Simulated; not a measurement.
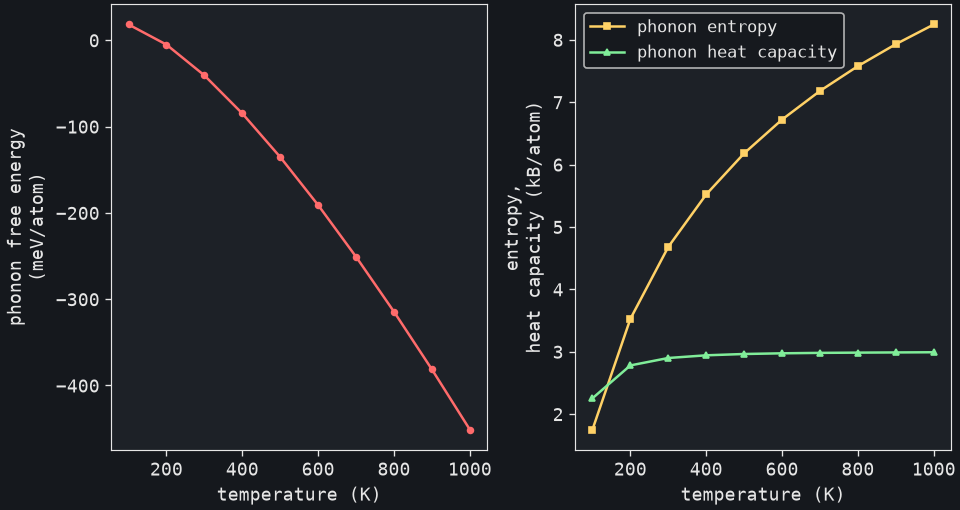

The picture above shows the phonon free energy, phonon entropy and phonon heat capacity against temperature for KYSe₂, space group R-3m (No. 166) (cell built by us, not taken from a database).

Cell as given: a = 7.920 Å, b = 7.920 Å, c = 7.920 Å, α = 30.35°, β = 30.35°, γ = 30.35°; 4 atoms.

Computed with an electronic-structure code: plane-wave density functional theory, PAW datasets, Gaussian smearing 0.05 eV: harmonic lattice thermodynamics at fixed volume from displacements in the supercell given; kB is Boltzmann's constant. Level: PBEsol, no spin polarisation.

- PAW set: soft_2
- wave cutoff: 420 eV
- k mesh of unit cell: 6×6×6
- supercell: (2, 2, 2)

Read off the course of the phonon free energy.

It falls from 18 meV/atom at temperature 100 K to −451 meV/atom at 1000 K.

What does the phonon entropy do across the range?

It rises from 1.750 kB/atom at temperature 100 K to 8.245 kB/atom at 1000 K.

How does the phonon heat capacity vary with temperature?

It rises from 2.253 kB/atom at temperature 100 K to 2.991 kB/atom at 1000 K.

Run time: the PBEsol phonon run behind this took 7.9 min of wall time on 4 threads of Arm Neoverse V1, with a peak memory of 5.4 GiB. The command was `dft run input.yaml --threads 4 --pin off --max-ram 8192MiB --backend cpu --events-out ev --progress --plain --runs-dir out`. The host was shared with other jobs. The program was a development build.
